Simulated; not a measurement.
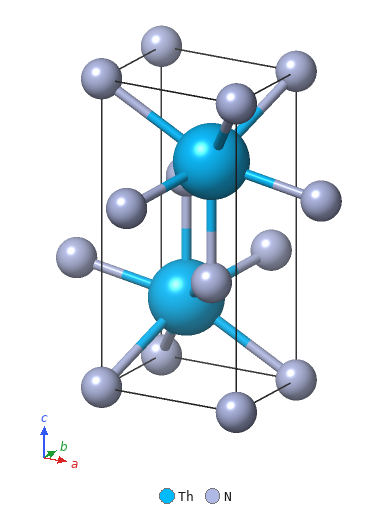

A ball-and-stick rendering, viewed slightly off an axis. One conventional unit cell is outlined, and atoms on its boundary appear in each equivalent place. Some atoms of the next cells are drawn as well. Cell: a = 3.91 Å, b = 3.91 Å, c = 6.14 Å, α = 90.00°, β = 90.00°, γ = 120.00°.

Its origin is a structure type known for this compound. Earlier steps of the study may have refined or changed the cell and positions. A calculation with the program used it as input.

Describe the crystal.

Answer. Its composition is Th₂N₃. Space group P-3m1 (No. 164), lattice primitive hexagonal. In the cell are 2 Th, 3 N, which makes 1 formula unit. The coordination shell of Th holds seven N at about 2.4 to 2.7 Å. N takes two kinds of site: 1a with six Th in an octahedral arrangement at about 2.7 Å; 2d with four Th in a tetrahedral arrangement at about 2.4 Å. The bonds build a three-dimensional framework.

Method used: DFT r2SCAN, scalar-relativistic, plane waves, PAW. It ran with an energy cutoff of 500 eV, an 8×8×6 sampling of the Brillouin zone, Gaussian smearing of 0.05 eV, no spin polarisation.

Classify it as metallic or gapped, with the value.

Answer. No gap: in this calculation bands cross the Fermi level.

What net charge does each kind of atom have (Bader)?

Answer. Th +2.42 e; N -1.66 to -1.59 e.

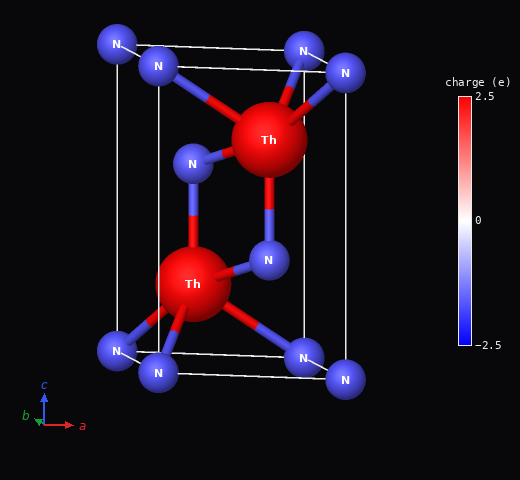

The atoms coloured by those charges. The run's cell of 5 atoms is drawn.

Is the structure in equilibrium?

Answer. Yes. The largest force is 0.01 eV/Å. The pressure is 0.0 GPa, close to zero.

Time and hardware: the r2SCAN single point behind this (5 atoms in its input) took 19 s on 8 threads (processor not recorded). The program was a development build.
